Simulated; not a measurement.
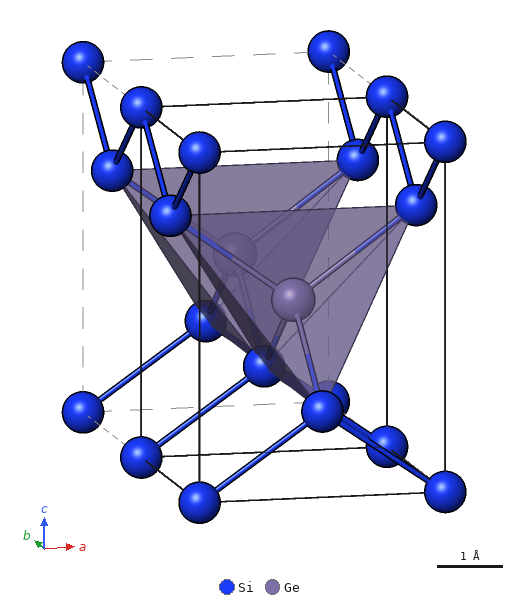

A polyhedral picture of a crystal structure, seen slightly off an axis. Shown are 1×2×1 repeats of the conventional unit cell, one of them outlined in solid lines.

Si3Ge, space group P-4m2 (No. 115), a = 3.89 Å, b = 3.89 Å, c = 5.48 Å, α = 90.00°, β = 90.00°, γ = 90.00°.

The numbers come from difference of finished runs, DFT, PBE, plane waves, PAW, using wavefunction cutoff 420 eV.

### Is the electronic structure metallic or gapped?

A semiconductor at this level, with a gap of 0.38 eV.

Its origin is a structure type filled with these elements by a generator (whether the compound takes this form wasn't checked). Earlier steps of the study may have refined or changed the cell and positions. It was run through an electronic-structure code as a DFT input.
